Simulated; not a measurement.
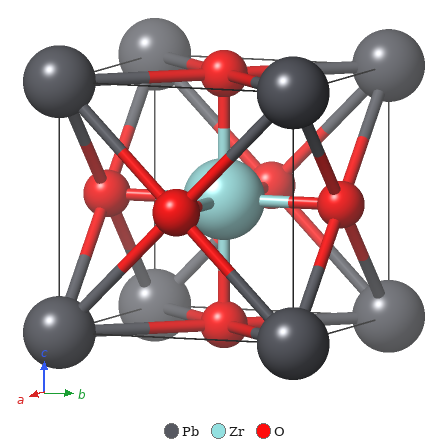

System: ZrPbO₃, space group Pm-3m (No. 221) (cell built by us, not taken from a database). The picture shows the cell.

Input file:
```
crystal:
  lattice:
    - [4.1595313804, 0.0, 0.0]
    - [0.0, 4.1595313804, 0.0]
    - [0.0, 0.0, 4.1595313804]
  atoms:
    - { symbol: Pb, position: [0.0, 0.0, 0.0] }
    - { symbol: Zr, position: [0.5, 0.5, 0.5] }
    - { symbol: O, position: [0.5, 0.5, 0.0] }
    - { symbol: O, position: [0.5, 0.0, 0.5] }
    - { symbol: O, position: [0.0, 0.5, 0.5] }
kpoints:
  mp_grid: { grid: [6, 6, 6] }
hamiltonian:
  xc: pbe
scf:
  occupations: { method: fixed }
dielectric: {}
```

Command:
```bash
dft run input.yaml --threads 4 --pin off --max-ram 7372MiB --backend cpu --events-out ev --progress --plain --runs-dir out
```

How it was computed, with an electronic-structure code: Born effective charges by linear response at the zone centre, in units of the proton charge, Cartesian axes of the given cell; DFT, PBE, plane waves, PAW. Level: PBE, no spin polarisation.

periodic directions 3; potentials PAW; wave cutoff 420 eV; k mesh 6×6×6.

Describe the result: the mean Born effective charge of each atom. The cases: Pb; Zr; O 1; O 2; O 3.

The largest in size is that of Zr, 5.93 e, and the charges add up to 0.00 e. O 1, O 2 and O 3 are equally anisotropic; for O 1: its diagonal components run from −4.90 to −2.46 e. The Born charge xx, in e, is 3.900 for Pb, 5.931 for Zr, −2.465 for O 1, −2.465 for O 2 and −4.902 for O 3. The Born charge zz, in e, is 3.900 for Pb, 5.931 for Zr, −4.902 for O 1, −2.465 for O 2 and −2.465 for O 3.

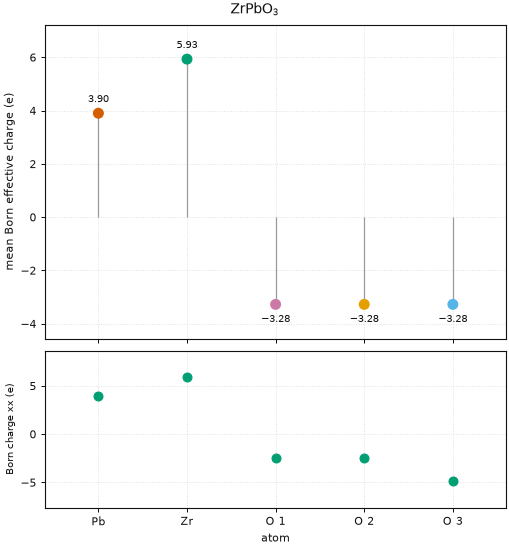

Time and hardware: the run behind this (5 atoms in its input) took 7.9 s of wall time on 4 threads of Intel Xeon 6975P-C (Granite Rapids), with a peak memory of 0.71 GiB. The host was shared, so the time is rough. The program was a development build.
